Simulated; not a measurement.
GaSb: geometry relaxation (part 1 of 2)

GaSb (6 atoms in the cell), computed with DFT PBE, scalar-relativistic, plane waves, PAW, no spin polarisation.

The structure was built on a prototype by a generator; it need not be a known phase. It belongs to a series of runs on one base structure; here: stacking ABC. Figures and captions count atoms from 1; the log counts them from 0 in places.

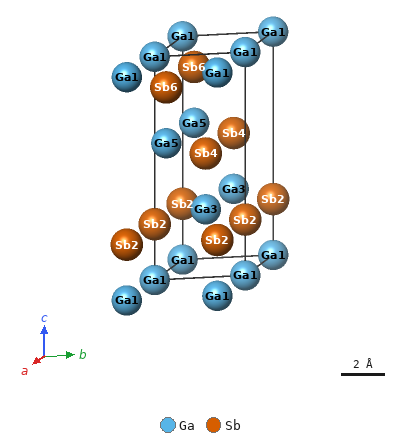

Fig. 1: The input geometry (spheres-only view of the cell of the calculation, repeated 2 × 1 × 1, seen slightly off an axis; atoms are numbered from 1 in the order of the input).

The input
```yaml
crystal:
  lattice:
    - [4.3786217913, 0.0, 0.0]
    - [-2.1893108956, 3.7919977048, 0.0]
    - [0.0, 0.0, 10.8297926337]
  atoms:
    - { symbol: Ga, position: [0.0, 0.0, 0.0] }
    - { symbol: Sb, position: [0.0, 0.0, 0.25] }
    - { symbol: Ga, position: [0.3333333333, 0.6666666667, 0.3333333333] }
    - { symbol: Sb, position: [0.3333333333, 0.6666666667, 0.5833333333] }
    - { symbol: Ga, position: [0.6666666667, 0.3333333333, 0.6666666667] }
    - { symbol: Sb, position: [0.6666666667, 0.3333333333, 0.9166666667] }
basis:
  ecutwfc: 420
kpoints:
  mp_grid: { grid: [12, 12, 4] }
hamiltonian:
  xc: pbe
scf:
  occupations: { method: gaussian, width: 0.1 }
output:
  forces: true
  stress: true
  eigenvalues: true
  populations: true
relax:
  adjacent_minimum: "off"
  f_tol: 0.01
  max_steps: 45
  cell: { stress_tol: 0.05 }
```

Command:
```bash
dft run input.yaml --threads 1 --pin off --max-ram 2560MiB --backend cpu --events-out ev --progress --plain --runs-dir out
```

Output
```
Engine: dft, aarch64-unknown-linux-gnu
Pseudopotentials: kind: paw
Pseudopotential: Ga, paw, valence charge 13, recommended cutoff 420 eV (normal), Ga.paw
Pseudopotential: Sb, paw, valence charge 15, recommended cutoff 420 eV (normal), Sb.paw
Functional definition: PBE
  parameter kappa = 0.804
  parameter beta = 0.06672455060314922
  exchange = pbe_x(kappa = kappa, mu = beta*pi^2/3)
  correlation = pbe_c(beta = beta)
Crystal: 6 atoms, lattice volume = 179.815 Å³
Basis set: ecut = 420 eV, 3559 PW (Γ), exchange–correlation on 60×60×150 points (8 copies of the dense FFT grid, shifted against one another)
Bands: 51, of which v1, the nominal top of the filled ones, is band 42 counted from 1 (41 counted from 0)
Symmetry: 18 space group operations
Space group: R3m (ITA 160), of the structure as read, at distance tolerance 5.6e-5 Å
k-points: 69 of 576 (time reversal used)
Non-local potential: Ga, projectors of the file, l = 0: 2, l = 1: 2, l = 2: 3, l = 3: 1
Non-local potential: Sb, projectors of the file, l = 0: 2, l = 1: 2, l = 2: 2, l = 3: 2
PAW form: soft (Blöchl's): semilocal exchange-correlation on the pseudo side does not see the compensation charge
PAW one-centre angular grid: Ga, 590 points (default); XC on 64 Gauss nodes
PAW one-centre angular grid: Sb, 590 points (default); XC on 64 Gauss nodes
Initial density: superposition of atomic densities (neutral atoms: chi_scale 0, normalization atom), corrected by the library's trained network
Initial wavefunctions: pseudopotential atomic-orbital guess
Functional: x = pbe(κ = 0.804, μ = 0.2195149727645171), c = pbe(β = 0.06672455060314922)
SCF iter   1: F=—  HF=-30803.522638 eV  |F-HF|=—  |Δ(HF+E_count)|=         —  Δρ=1.33e-3  dr2=5.52e-3  ethr=1.77e-3  ⟨swp⟩=7.5  Hψ=13458  notcnv=0
preconditioner: auto → Resta (q_TF=auto, 2.403 Å⁻¹)  ε∞=3.2  [insulator: Δε(μ)=0.280 eV  Ē_g=13.695 eV  σ=0.100 eV  W_gap=0.74  n_scr=50 (ndim 8)  ℏωp=20.3 eV  f_vac=0.105  D(μ)=0.08/eV (n_scr^D=0)  ε∞_Penn≈3.2]
SCF iter   2: F=—  HF=-30803.517582 eV  |F-HF|=—  |Δ(HF+E_count)|=   5.06e-3  Δρ=8.60e-4  dr2=2.42e-3  ethr=6.57e-6  ⟨swp⟩=2.3  Hψ=6596  notcnv=0
SCF iter   3: F=—  HF=-30803.517479 eV  |F-HF|=—  |Δ(HF+E_count)|=   1.03e-4  Δρ=4.20e-4  dr2=4.44e-4  ethr=2.88e-6  ⟨swp⟩=2.0  Hψ=5149  notcnv=0
SCF iter   4: F=—  HF=-30803.517531 eV  |F-HF|=—  |Δ(HF+E_count)|=   5.22e-5  Δρ=2.21e-4  dr2=8.15e-5  ethr=5.29e-7  ⟨swp⟩=2.0  Hψ=5149  notcnv=0  defer=1
SCF iter   5: F=—  HF=-30803.517539 eV  |F-HF|=—  |Δ(HF+E_count)|=   8.01e-6  Δρ=6.43e-5  dr2=1.25e-5  ethr=9.70e-8  ⟨swp⟩=2.0  Hψ=6184  notcnv=0
SCF iter   6: F=—  HF=-30803.517551 eV  |F-HF|=—  |Δ(HF+E_count)|=   1.21e-5  Δρ=1.65e-5  dr2=6.07e-7  ethr=1.49e-8  ⟨swp⟩=2.0  Hψ=5881  notcnv=0
SCF iter   7: F=-30803.517553 eV  HF=-30803.517553 eV  |F-HF|=1.09e-7  |Δ(HF+E_count)|=   1.94e-6  Δρ=3.75e-6  dr2=3.03e-8  ethr=1.19e-10  ⟨swp⟩=10.1  Hψ=16091  notcnv=0
SCF 1 converged in 7 iterations: F = -30803.517553 eV  dr2 = 3.03e-8
  greatest PAW one-centre occupation: 0.995 electrons in one spin orbital (limit 2), on the Sb atom at site 5 (counted from 0), in its partial waves of l = 2
relax step   1: F+E_penalty+E_count = -30803.51755322 eV  Δ(F+E_penalty+E_count) = +0.000e0 eV  max|allowed force component| = 6.605e-2 eV/Å  Δτ_max = 0.0000 Å  P = +0.041 GPa  Ω = 179.815 Å³  (7 SCF iters, dr2 threshold 1.00e-7 eV, accepted)
Crystal: 6 atoms, lattice volume = 179.971 Å³
Basis set: ecut = 420 eV, 3557 PW (Γ), exchange–correlation on 60×60×150 points (8 copies of the dense FFT grid, shifted against one another)
Initial density: handed on by an earlier stage of this run
Initial wavefunctions: those handed on with the density
iter 1 solved again at ethr=8.58e-7 eV; its pass at ethr=3.10e-3 eV (dr2=7.21e-4 eV) is discarded
SCF iter   1: F=—  HF=-30803.520471 eV  |F-HF|=—  |Δ(HF+E_count)|=         —  Δρ=5.68e-4  dr2=7.29e-4  ethr=8.58e-7  ⟨swp⟩=2.2  Hψ=17621  notcnv=0
preconditioner: auto → Resta (q_TF=auto, 2.403 Å⁻¹)  ε∞=3.2  [insulator: Δε(μ)=0.287 eV  Ē_g=13.681 eV  σ=0.100 eV  W_gap=0.76  n_scr=38 (ndim 8)  ℏωp=20.3 eV  f_vac=0.099  D(μ)=0.08/eV (n_scr^D=0)  ε∞_Penn≈3.2]
SCF iter   2: F=—  HF=-30803.520323 eV  |F-HF|=—  |Δ(HF+E_count)|=   1.48e-4  Δρ=3.17e-4  dr2=2.19e-4  ethr=8.58e-7  ⟨swp⟩=1.6  Hψ=3599  notcnv=0
SCF iter   3: F=—  HF=-30803.520304 eV  |F-HF|=—  |Δ(HF+E_count)|=   1.89e-5  Δρ=4.20e-5  dr2=3.42e-6  ethr=2.61e-7  ⟨swp⟩=2.1  Hψ=5376  notcnv=0
SCF iter   4: F=-30803.520303 eV  HF=-30803.520304 eV  |F-HF|=2.07e-7  |Δ(HF+E_count)|=   1.51e-7  Δρ=1.42e-5  dr2=4.10e-7  ethr=7.14e-10  ⟨swp⟩=7.9  Hψ=16185  notcnv=0
the search or the solves at the SCF's close seem to have found levels that the self-consistency loop had missed (the run counts 1). By its estimate they hold under 1e-12 electrons; where the run keeps them, the occupations were computed again with them
SCF 2 converged in 4 iterations: F = -30803.520303 eV  dr2 = 4.10e-7
relax step   2: F+E_penalty+E_count = -30803.52030341 eV  Δ(F+E_penalty+E_count) = -2.750e-3 eV  max|allowed force component| = 3.156e-2 eV/Å  Δτ_max = 0.0002 Å  P = -0.004 GPa  Ω = 179.971 Å³  energy of the carried Pulay correction = -3.206e-5 eV  (4 SCF iters, dr2 threshold 6.00e-7 eV, accepted)
Basis set: ecut = 420 eV, 3545 PW (Γ), exchange–correlation on 60×60×150 points (8 copies of the dense FFT grid, shifted against one another)
iter 1 solved again at ethr=3.20e-8 eV; its pass at ethr=3.10e-3 eV (dr2=2.69e-5 eV) is discarded
SCF iter   1: F=—  HF=-30803.521123 eV  |F-HF|=—  |Δ(HF+E_count)|=         —  Δρ=1.75e-4  dr2=6.86e-5  ethr=3.20e-8  ⟨swp⟩=3.0  Hψ=17296  notcnv=0
eigensolver tolerance schedule calibrated: the retry pair's looser diagonalisation under-reported the residual by θ = 0.61 (0.12/decade); ethr = c·dr2/N_el runs at the constant in force after the calibration composes with the one it found (an armed cap, an earlier calibration), c = 6.7e-2
preconditioner: auto → Resta (q_TF=auto, 2.403 Å⁻¹)  ε∞=3.2  [insulator: Δε(μ)=0.310 eV  Ē_g=13.681 eV  σ=0.100 eV  W_gap=0.75  n_scr=38 (ndim 8)  ℏωp=20.3 eV  f_vac=0.097  D(μ)=0.08/eV (n_scr^D=0)  ε∞_Penn≈3.2]
SCF iter   2: F=—  HF=-30803.521101 eV  |F-HF|=—  |Δ(HF+E_count)|=   2.21e-5  Δρ=9.55e-5  dr2=1.89e-5  ethr=3.20e-8  ⟨swp⟩=2.9  Hψ=5997  notcnv=0
SCF iter   3: F=-30803.521097 eV  HF=-30803.521097 eV  |F-HF|=1.33e-7  |Δ(HF+E_count)|=   3.84e-6  Δρ=1.20e-5  dr2=2.19e-7  ethr=1.86e-10  ⟨swp⟩=6.2  Hψ=18166  notcnv=0
SCF 3 converged in 3 iterations: F = -30803.521097 eV  dr2 = 2.19e-7
relax step   3: F+E_penalty+E_count = -30803.52109676 eV  Δ(F+E_penalty+E_count) = -7.934e-4 eV  max|allowed force component| = 9.401e-4 eV/Å  Δτ_max = 0.0001 Å  P = -0.006 GPa  Ω = 179.971 Å³  energy of the carried Pulay correction = -3.203e-5 eV  (3 SCF iters, dr2 threshold 2.33e-7 eV, accepted)
Basis set: ecut = 420 eV, 3545 PW (Γ), exchange–correlation on 60×60×144 points (8 copies of the dense FFT grid, shifted against one another)
Initial wavefunctions: pseudopotential atomic-orbital guess (no wavefunctions were taken with the density)
iter 1 solved again at ethr=4.29e-7 eV; its pass at ethr=3.10e-3 eV (dr2=3.60e-4 eV) is discarded
SCF iter   1: F=—  HF=-30803.521140 eV  |F-HF|=—  |Δ(HF+E_count)|=         —  Δρ=1.33e-5  dr2=2.46e-7  ethr=4.29e-7  ⟨swp⟩=3.0  Hψ=22115  notcnv=0
eigensolver tolerance schedule: the retry pair's looser diagonalisation over-reported the residual by 1462.14 of it (diagonalisation noise at 0.25 of the residual, at the tolerance the schedule requests for it); recorded, not acted on — ethr = c·dr2/N_el stays at c = 1.0e-1
preconditioner: auto → Resta (q_TF=auto, 2.403 Å⁻¹)  ε∞=3.2  [insulator: Δε(μ)=0.314 eV  Ē_g=13.681 eV  σ=0.100 eV  W_gap=0.76  n_scr=38 (ndim 8)  ℏωp=20.3 eV  f_vac=0.094  D(μ)=0.08/eV (n_scr^D=0)  ε∞_Penn≈3.2]
SCF iter   2: F=—  HF=-30803.521126 eV  |F-HF|=—  |Δ(HF+E_count)|=   1.38e-5  Δρ=7.18e-6  dr2=7.80e-8  ethr=2.93e-10  ⟨swp⟩=2.7  Hψ=6903  notcnv=0
SCF iter   3: F=—  HF=-30803.521126 eV  |F-HF|=—  |Δ(HF+E_count)|=   1.24e-8  Δρ=3.92e-6  dr2=2.50e-8  ethr=9.28e-11  ⟨swp⟩=2.0  Hψ=5128  notcnv=0
SCF iter   4: F=—  HF=-30803.521126 eV  |F-HF|=—  |Δ(HF+E_count)|=   1.16e-8  Δρ=6.44e-7  dr2=9.45e-10  ethr=2.97e-11  ⟨swp⟩=2.1  Hψ=4438  notcnv=0
SCF iter   5: F=—  HF=-30803.521126 eV  |F-HF|=—  |Δ(HF+E_count)|=  4.51e-10  Δρ=2.75e-7  dr2=1.57e-10  ethr=1.13e-12  ⟨swp⟩=2.0  Hψ=4125  notcnv=0
SCF iter   6: F=-30803.521126 eV  HF=-30803.521126 eV  |F-HF|=1.46e-11  |Δ(HF+E_count)|=  1.75e-10  Δρ=5.72e-8  dr2=7.10e-12  ethr=1.00e-12  ⟨swp⟩=5.8  Hψ=12857  notcnv=0
SCF 4 converged in 6 iterations: F = -30803.521126 eV  dr2 = 7.10e-12
relax step   4: F+E_penalty+E_count = -30803.52112575 eV  Δ(F+E_penalty+E_count) = -2.898e-5 eV  max|allowed force component| = 8.884e-4 eV/Å  Δτ_max = 0.0000 Å  P = -0.006 GPa  Ω = 179.971 Å³  stress off target by 1.06e-2 GPa  SCF on the basis re-selected at this cell (its energy is not comparable with the rows above)  (6 SCF iters)
```

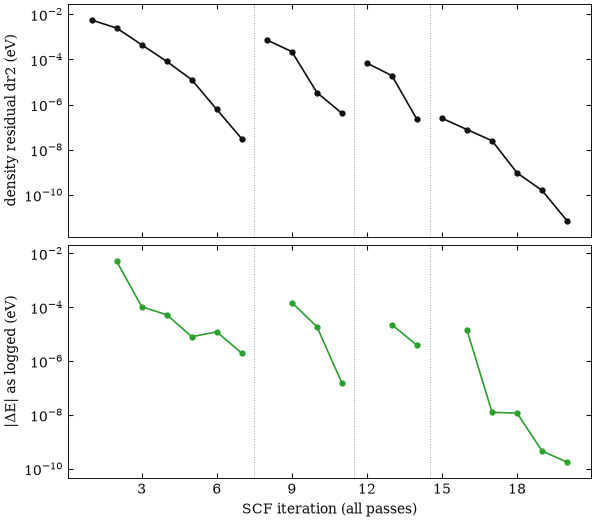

Fig. 2: Convergence of the self-consistent field: density residual dr2 and size of the energy change against the SCF iteration. The dotted lines part the SCF passes of the relaxation: geometry steps, rejected trials and re-solves on a re-selected basis. The passes take 7, 4, 3 and 6 iterations.

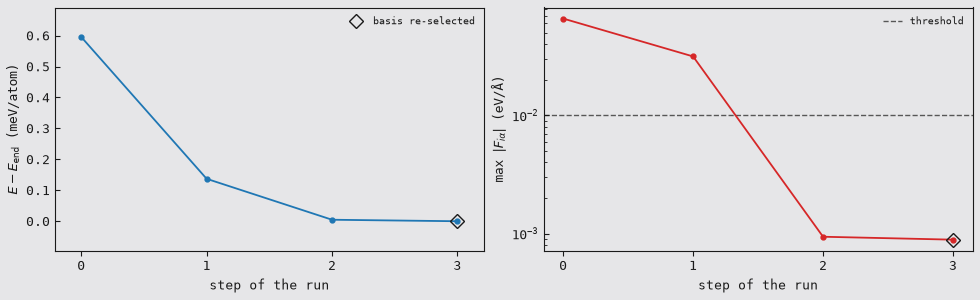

Fig. 3: Progress of the relaxation, step by step (the first geometry is step 0 here and step 1 in the log).

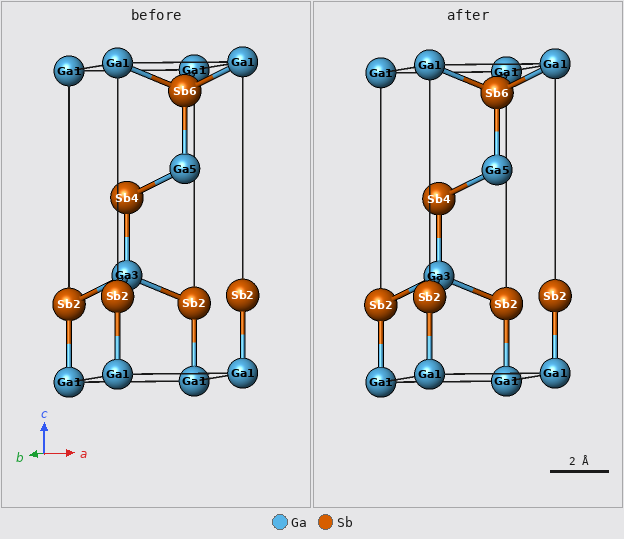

Fig. 4: Before (left) and after (right) the relaxation, at one scale (ball-and-stick view of the cell of the calculation, seen at an oblique angle). After 2 geometry steps the energy has fallen by 0.6 meV per atom. The largest force component goes from 0.066 to 0.00089 eV/Å. Pressure: 0.04 GPa at the start and −0.01 GPa at the end. The atoms keep their places relative to the cell (all moves are under 0.005 Å). Cell: a = b 4.379 → 4.394 Å (+0.4 %), c 10.830 → 10.763 Å (−0.6 %). Volume +0.1 %. Distances before and after: Ga1–Sb2 2.707 → 2.691 Å, Ga1–Sb6 2.684 → 2.691 Å. The space group (tolerance 0.01 Å) goes from R3m (No. 160) to F-43m (No. 216). A last SCF at the same geometry on a re-selected plane-wave basis shifts the energy by next to nothing (0.0 meV per atom). (Atoms are counted from 1 in the order of the input.)

Time and hardware: the PBE cell relaxation behind this (6 atoms in its input) needed 4.2 min on one thread of Arm Neoverse V1, with a peak memory of 0.7 GiB. The host was shared, and the program was a development build.
